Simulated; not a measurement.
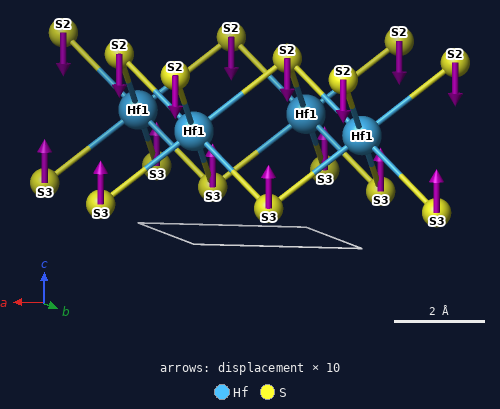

This is a relaxation of a free-standing layer of HfS2 (a generated structure, set up in P-3m1) (coarse preliminary run). The starting structure is drawn; purple arrows show the displacements (the part carried along by the change of the cell is left out), 10 times their true length.

A ball-and-stick model of the cell of the calculation, outlined in the plane, without the vacuum, seen from a free direction.

Theory: DFT PBE, scalar-relativistic, plane waves, PAW. Set-up: plane-wave cutoff 420 eV; k-point mesh 6 × 6 × 1; occupations gaussian; smearing width 0.1 eV; no spin polarisation; cell and atoms relaxed; force threshold 0.04 eV/Å; at most 70 steps.

> Which element moves most?

Sulfur: up to 0.099 Å, against 0.000 Å for hafnium.

> Describe the change and its energy.

The largest moves, 0.099 Å, are those of S2 and S3. S3 goes along the normal (+c). Hf stays in place. In the plane the drawn cell goes a 3.814 → 3.655 Å (−4.2 %), b 3.814 → 3.655 Å (−4.2 %). Among the contacts that change: Hf1–S2 2.689 → 2.557 Å. Over 4 accepted moves (5 points after the start) the energy falls by 134 meV per atom. The largest force component goes from 1.6 to 0.00059 eV/Å. The SCF was repeated once at an unchanged geometry on a basis and grid sized afresh for the cell, which shifted the energy by 0.2 meV per atom at most. The program noted that it reset the height of the cell.

Timing: the PBE cell relaxation behind this (3 atoms in its input) took 24 s on one thread of Arm Neoverse V2, with a peak memory of 0.52 GiB. The command was `dft run input.yaml --threads 1 --pin off --max-ram 2560MiB --backend cpu --events-out ev --progress --plain --runs-dir out`. The host was shared, so the time is rough. The program was a development build.
